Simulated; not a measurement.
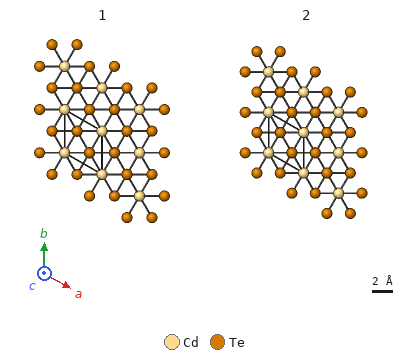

Two geometries of crystalline CdTe (a generated structure, set up in Fm-3m), drawn at one scale. One is the start of a relaxation, the other its converged end. Style: ball-and-stick. Shown: the cell of the calculation, repeated 2 × 2 × 1 with one cell outlined, along the c axis.

Method: DFT PBEsol, scalar-relativistic, plane waves, PAW. Settings: plane-wave cutoff 420 eV; k-point mesh 12 × 12 × 4; occupations gaussian; smearing width 0.1 eV; no spin polarisation; cell and atoms relaxed; force threshold 0.005 eV/Å; at most 80 steps.

### Which one is relaxed?

Structure 2 is the relaxed one. After 4 accepted moves (5 points after the start) the energy has fallen by 154 meV per atom. All forces vanish by symmetry, so only the cell relaxes. Pressure: −6.81 GPa at the start and −0.02 GPa at the end. At 1 point the geometry stayed and the basis and grid were re-selected for the new cell (energy shift of 0.9 meV per atom at most each time). The atoms keep their places relative to the cell (all moves are under 0.005 Å). The volume changes by −18.0 %, with a = b 4.533 → 4.241 Å (−6.4 %), c 11.102 → 10.396 Å (−6.4 %). Some distances before and after: Cd–Te 3.205 → 2.999 Å. The space group stays Fm-3m (No. 225). Cost: 2.8 min on 1 thread of Intel(R) Xeon(R) Platinum 8488C (Sapphire Rapids), on a shared host, peak memory 0.92 GiB.
